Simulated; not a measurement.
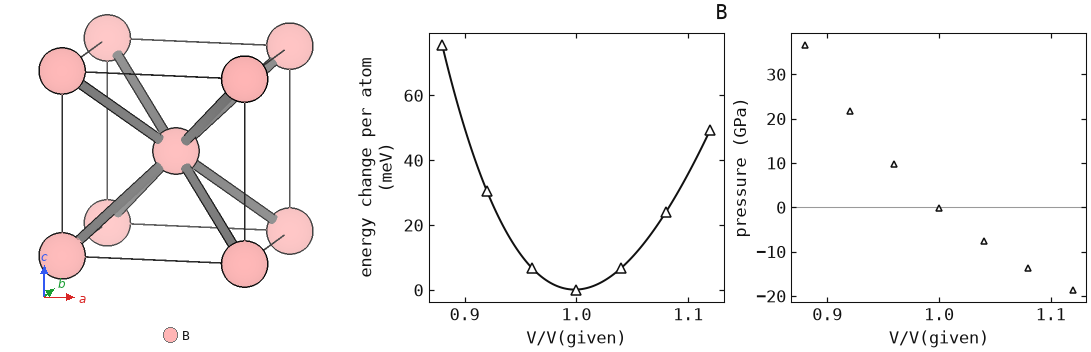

Plotted: energy change per atom and pressure against V/V(given) for B, space group Im-3m (No. 229). The conventional cell is drawn beside the plot.

The given structure:
```
B
1.0
    -1.15940    1.15940    1.15940
     1.15940   -1.15940    1.15940
     1.15940    1.15940   -1.15940
B
1
Direct
  0.00000 0.00000 0.00000
```

Method: plane-wave DFT, scalar-relativistic PAW made under PBE with cores redone for the functional, no dispersion; the given relaxed cell is scaled uniformly, energy at zero smearing counts from the unscaled cell, pressure at the given Fermi-Dirac smearing is positive in compression. Level: revPBE, no spin polarisation.

- wave cutoff: 420 eV
- smearing width: 0.1 eV
- k mesh: 21×21×21

V(given) is 6.23 Å³/atom.

What equilibrium volume and bulk modulus follow from the curve?

Answer. A third-order Birch–Murnaghan fit gives V0 = 6.23 Å³/atom, B0 = 215 GPa and B′ = 4.8.

Read off the course of the pressure.

Answer. It falls from 36.52 GPa at V/V(given) 0.88 to −18.64 GPa at 1.12, and changes sign near 1.00.

Timing: 7 timed runs behind this (revPBE equation of state) took 0.47 to 0.72 s of wall time each (median 0.51 s), on 2 threads (processor not recorded). The program was a development build.
